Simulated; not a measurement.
**Band-structure calculation of InP (part 2 of 2)**

The same run, continued: InP (P6₃mc, 4 atoms in the cell); DFT, HSE06, plane waves, PAW, no spin polarisation; cutoff 420 eV, 6×6×4 k-mesh, fixed occupations. The structure was built on a prototype by a generator. The geometry comes from this level: r2SCAN (a point of a series of strains).

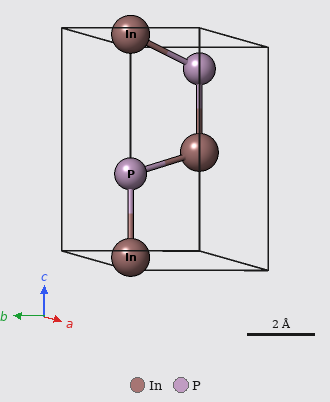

*The structure (ball-and-stick view of the cell of the calculation, seen at an oblique angle). An atom can appear more than once, as a periodic image.*

### File bands.tsv
```
# k_distance	band_0	band_1	band_2	band_3	band_4	band_5	band_6	band_7	band_8	band_9	band_10	band_11	band_12	band_13	band_14	band_15	band_16	band_17	band_18	band_19	band_20	band_21	band_22
# fermi_ev = 6.335169
# lock_threshold_ev = 1e-6
# [0, 0, 0] at k_distance = 0.000000
# [0.5, 0, 0] at k_distance = 0.869874
# [0.3333333333, 0.3333333333, 0] at k_distance = 1.372096
# [0, 0, 0.5] at k_distance = 2.476433
# [0.5, 0, 0.5] at k_distance = 3.346307
# [0.3333333333, 0.3333333333, 0.5] at k_distance = 3.848529
# levels_relative_to = fermi_ev
# free_energy_ev = -12717.004554
# largest_residual_norms_ev = 2.029e-4 1.825e-4 1.614e-4 1.583e-4 2.360e-4 2.364e-4 2.460e-4 2.464e-4 2.458e-4 2.075e-4 1.842e-4 1.859e-4 3.776e-4 4.843e-4 5.054e-4 7.602e-4 4.476e-4 1.111e-3 1.540e-3 1.622e-3 8.678e-4 1.222e-3 1.276e-3
0.000000	-16.045643	-15.940701	-15.934116	-15.934116	-15.911883	-15.911883	-15.802834	-15.802834	-15.772774	-15.772774	-12.629396	-10.830763	-6.173980	-1.101271	-1.101271	-0.110020	0.000000	0.000000	1.417654	1.922266	4.757364	4.757364	5.076692
0.869874	-16.101215	-16.048953	-15.901797	-15.898913	-15.855290	-15.849873	-15.823464	-15.800666	-15.780423	-15.757237	-10.885620	-10.132548	-6.192314	-5.238357	-3.721039	-2.490998	-2.052530	-1.075978	2.527117	3.310515	4.381360	5.598657	6.571764
1.372096	-16.070757	-16.070757	-15.910526	-15.868162	-15.868162	-15.863373	-15.801365	-15.796853	-15.796853	-15.771160	-10.316527	-10.316527	-5.614605	-5.614605	-4.145556	-2.713939	-2.713939	-2.472365	3.255064	5.228124	5.228124	7.116474	7.141150
2.476433	-15.993554	-15.993554	-15.924289	-15.924289	-15.924289	-15.924289	-15.786588	-15.786588	-15.786588	-15.786588	-11.922566	-11.922566	-3.706517	-3.706517	-0.603838	-0.603838	-0.603838	-0.603838	2.532390	2.532390	5.382453	5.382453	5.382453
3.346307	-16.074214	-16.074214	-15.885399	-15.885399	-15.874663	-15.874663	-15.801748	-15.801748	-15.771636	-15.771636	-10.521642	-10.521642	-6.120995	-6.120995	-1.921262	-1.921262	-1.876180	-1.876180	2.446557	2.446557	4.044262	4.044262	7.544137
3.848529	-16.067841	-16.067841	-15.881139	-15.881139	-15.876335	-15.876335	-15.792682	-15.792682	-15.789902	-15.789902	-10.280905	-10.280905	-6.077928	-6.077928	-3.447592	-3.447592	-1.554516	-1.554516	3.279721	3.279721	5.429864	5.429864	6.554330
```

### File v_z.tsv
```
# z_ang	v_es[eV]	v_tot[eV]
# format = dft-planar-average/11
# xc	hse06
# density_cutoff_ev	1680
# datasets	In=:simpson_from_first_knot:soft:fock:shift=0	P=:simpson_from_first_knot:soft:fock:shift=0
# lattice	4.170258590	0.000000000	0.000000000
# lattice	-2.085129295	3.611549879	0.000000000
# lattice	0.000000000	0.000000000	6.844879696
# sites	4
# site	49	-0.000000000	2.407699919	0.001694657
# site	49	2.085129295	1.203849960	3.424134505
# site	15	-0.000000000	2.407699919	2.565135229
# site	15	2.085129295	1.203849960	5.987575077
0.000000	-5.661410e-1	-1.021171e1
0.142602	2.280767e-1	-9.036164e0
0.285203	1.171794e0	-7.547246e0
0.427805	2.379186e0	-5.659136e0
0.570407	3.855733e0	-3.401690e0
0.713008	5.496616e0	-9.807407e-1
0.855610	7.084396e0	1.236458e0
0.998212	8.326277e0	2.761242e0
1.140813	9.096826e0	3.493291e0
1.283415	9.510932e0	3.858886e0
1.426017	9.605756e0	3.922577e0
1.568618	9.356401e0	3.526111e0
1.711220	8.692724e0	2.540715e0
1.853822	7.446868e0	8.814817e-1
1.996423	5.626915e0	-1.361031e0
2.139025	3.540852e0	-3.868500e0
2.281627	1.568690e0	-6.280959e0
2.424228	-1.030298e-1	-8.402423e0
2.566830	-1.540442e0	-1.025861e1
2.709432	-2.656555e0	-1.177958e1
2.852033	-3.205081e0	-1.267755e1
2.994635	-3.065448e0	-1.279729e1
3.137237	-2.361401e0	-1.223181e1
3.279838	-1.427243e0	-1.127828e1
3.422440	-5.661410e-1	-1.021171e1
3.565042	2.280767e-1	-9.036164e0
3.707643	1.171794e0	-7.547246e0
3.850245	2.379186e0	-5.659136e0
3.992846	3.855733e0	-3.401690e0
4.135448	5.496616e0	-9.807407e-1
4.278050	7.084396e0	1.236458e0
4.420651	8.326277e0	2.761242e0
4.563253	9.096826e0	3.493291e0
4.705855	9.510932e0	3.858886e0
4.848456	9.605756e0	3.922577e0
4.991058	9.356401e0	3.526111e0
5.133660	8.692724e0	2.540715e0
5.276261	7.446868e0	8.814817e-1
5.418863	5.626915e0	-1.361031e0
5.561465	3.540852e0	-3.868500e0
5.704066	1.568690e0	-6.280959e0
5.846668	-1.030298e-1	-8.402423e0
5.989270	-1.540442e0	-1.025861e1
6.131871	-2.656555e0	-1.177958e1
6.274473	-3.205081e0	-1.267755e1
6.417075	-3.065448e0	-1.279729e1
6.559676	-2.361401e0	-1.223181e1
6.702278	-1.427243e0	-1.127828e1
```

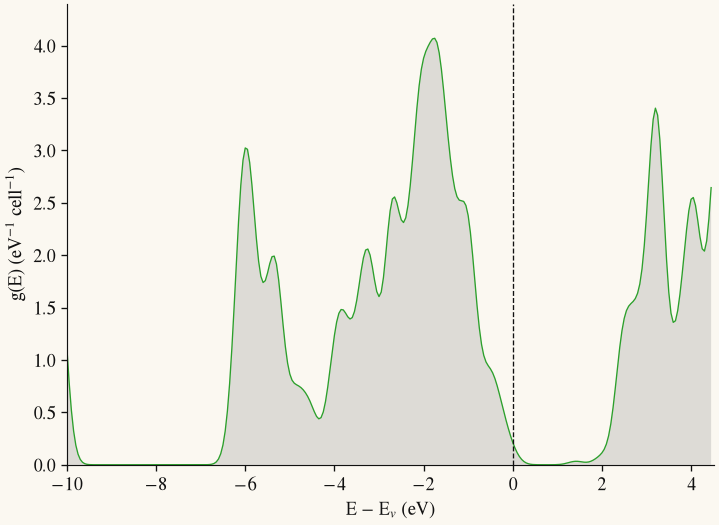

*Density of states (the curve is built from the levels of the k mesh with Gaussians 0.4 eV wide, which also blur the band edges), with energies from the valence-band top.*

There is a gap of 1.42 eV on the k-point mesh. Small ripples come from the finite k-point mesh.

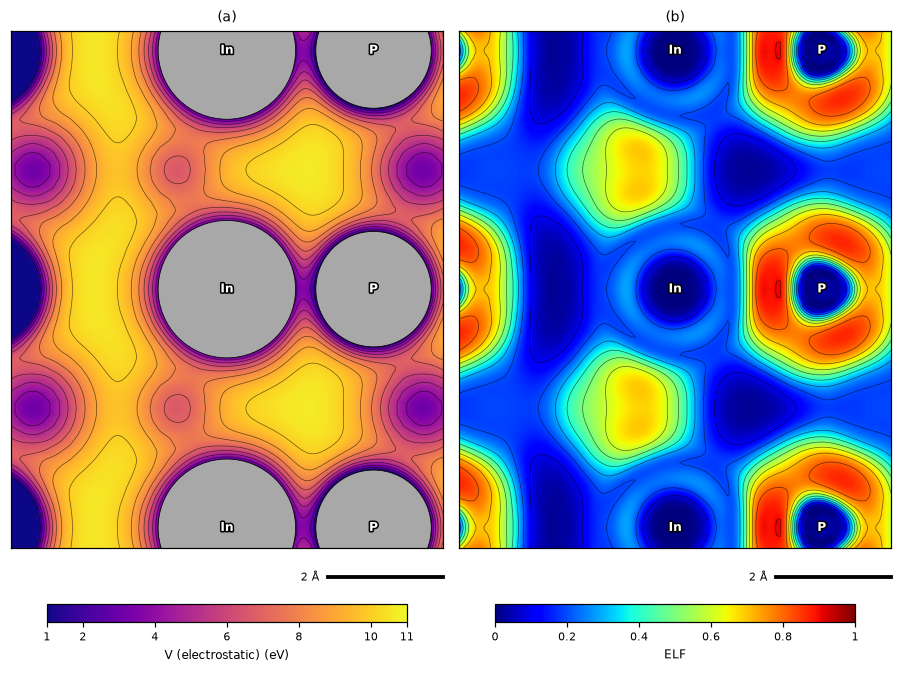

*(a) electrostatic potential energy of an electron; (b) electron localisation function on the (11̄0) plane of the conventional cell. Grey discs, where drawn, cover atomic cores.*

The section cuts through In and P sites. In–P (2.56 Å): the ELF is about 0.55 at the midpoint. Outside the cores the potential energy rises away from the atoms and is highest about 2.4 Å from the nearest atoms; outside the discs it spans about 9 eV, and its zero is arbitrary. In a PAW calculation such maps are meaningful between the atoms, not at the nuclei.

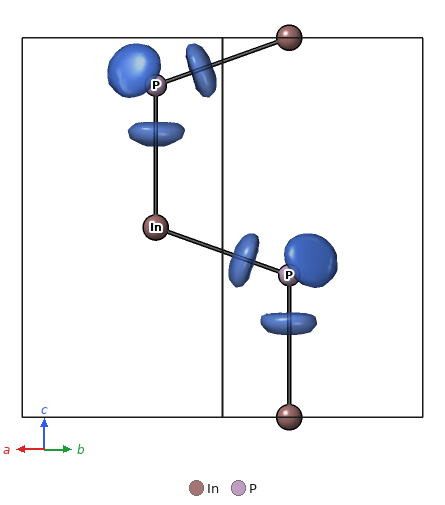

*Isosurface of the electron localisation function at 0.85 (blue), seen along [110]. Only the valence region is drawn (cores and ρ < 0.01 e/Å³ removed). Sticks mark near contacts. The outline is the cell set on symmetry axes.*

The ELF exceeds this value in eight lobes of the valence shell of P pointing towards In, counted in one cell of 4 atoms.  Values along some short contacts: In–P (2.56 Å): the ELF is about 0.55 at the midpoint.

The run was set up as follows.

### The input
```yaml
crystal:
  lattice:
    - [4.1702585897, 0.0, 0.0]
    - [-2.0851292949, 3.611549879, 0.0]
    - [0.0, 0.0, 6.8448796959]
  atoms:
    - { symbol: In, position: [0.3333333333, 0.6666666667, 0.0002475802] }
    - { symbol: In, position: [0.6666666667, 0.3333333333, 0.5002475802] }
    - { symbol: P, position: [0.3333333333, 0.6666666667, 0.3747524198] }
    - { symbol: P, position: [0.6666666667, 0.3333333333, 0.8747524198] }
kpoints:
  mp_grid: { grid: [6, 6, 4] }
  band_path:
    path:
      - [0.0, 0.0, 0.0]
      - [0.5, 0.0, 0.0]
      - [0.3333333333, 0.3333333333, 0.0]
      - [0.0, 0.0, 0.5]
      - [0.5, 0.0, 0.5]
      - [0.3333333333, 0.3333333333, 0.5]
    npoints: 1
hamiltonian:
  xc: hse06
scf:
  occupations: { method: fixed }
  n_extra_bands: 5
output:
  forces: true
  stress: true
  eigenvalues: true
  write_density: true
  write_potential: true
  elf: true
  volumetric_format: npy
```

### Summary

```tsv
quantity	value
outcome	converged
space group (tolerance 0.01 Å)	P6₃mc (186)
electrons treated	36
free energy	−12717.0046 eV
Fermi energy	6.335 eV
gap on the k-point mesh	1.42 eV
pressure	−0.23 GPa
largest force (length of the vector)	0.008 eV/Å
hardware	1 × NVIDIA H100 80GB HBM3, 2 threads of AMD EPYC (Zen 3), 1656 GiB of memory available, shared host
wall time	41 s (CPU time 63 s)
peak memory	3.1 GiB
```

### Notes

The program warns: the exchange loop's threshold is looser than advised for the stress; the SCF threshold is looser than advised for the printed stress.
